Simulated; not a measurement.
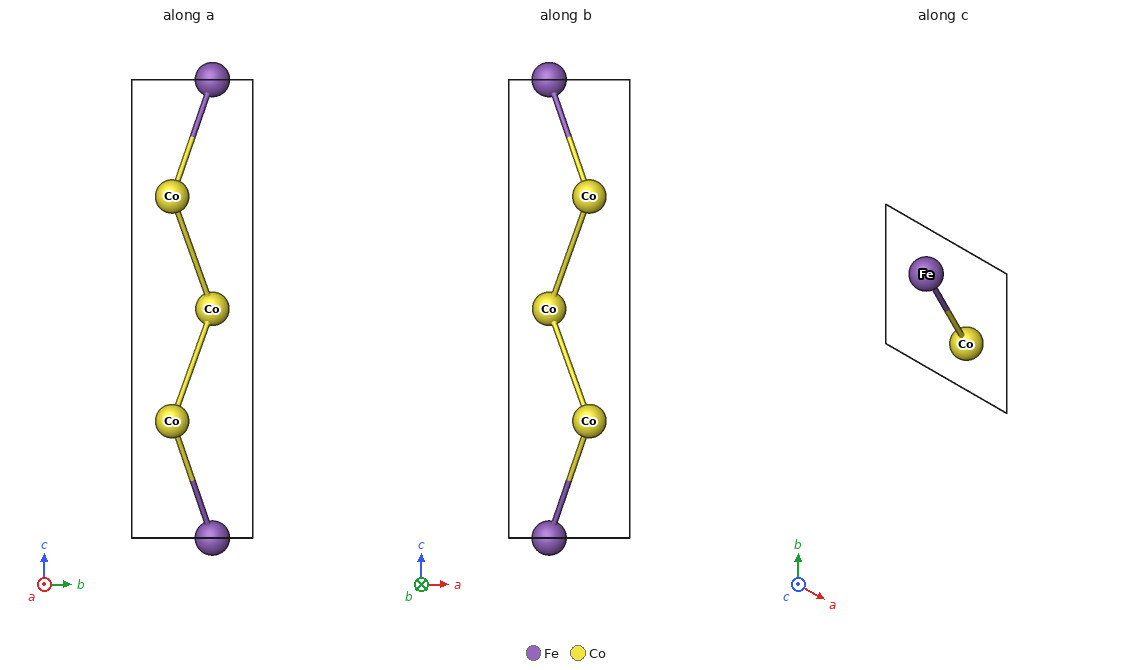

This ball-and-stick model is shown along the a axis, along the b axis and along the c axis. One conventional unit cell is framed, with atoms on its boundary repeated.

Lattice parameters: a = 2.4716 Å, b = 2.4716 Å, c = 8.1317 Å, α = 90.000°, β = 90.000°, γ = 120.000°.

From the views, write a CIF in P1 with every atom of the cell, with free fractional coordinates to two decimals.

```cif
data_structure
_symmetry_space_group_name_H-M 'P 1'
_symmetry_Int_Tables_number 1
_cell_length_a 2.4716
_cell_length_b 2.4716
_cell_length_c 8.1317
_cell_angle_alpha 90.000
_cell_angle_beta 90.000
_cell_angle_gamma 120.000
_cell_volume 43.02
loop_
_atom_site_label
_atom_site_type_symbol
_atom_site_fract_x
_atom_site_fract_y
_atom_site_fract_z
_atom_site_occupancy
Fe1 Fe 0.3333 0.6667 0.00 1
Co1 Co 0.3333 0.6667 0.50 1
Co2 Co 0.6667 0.3333 0.25 1
Co3 Co 0.6667 0.3333 0.75 1
```

The structure was taken from a structure type filled with these elements by a generator (whether the compound takes this form wasn't checked). It was relaxed at fixed volume with DFT PBE, scalar-relativistic, plane waves, PAW.

At this level of theory the cell isn't at rest (compressed, at 6 GPa), so its distances can differ from those at equilibrium, the more so the softer the solid.

Run time: the PBE fixed-volume relaxation behind this (4 atoms in its input) took 4 min on 4 threads of Intel Xeon at 2.7 GHz, with a peak memory of 1.3 GiB. Launch command: `dft run input.yaml --threads 4 --pin off --max-ram 8192MiB --backend cpu --events-out ev --progress --plain --runs-dir out`. The host was shared, so the time is rough. The program was a development build.
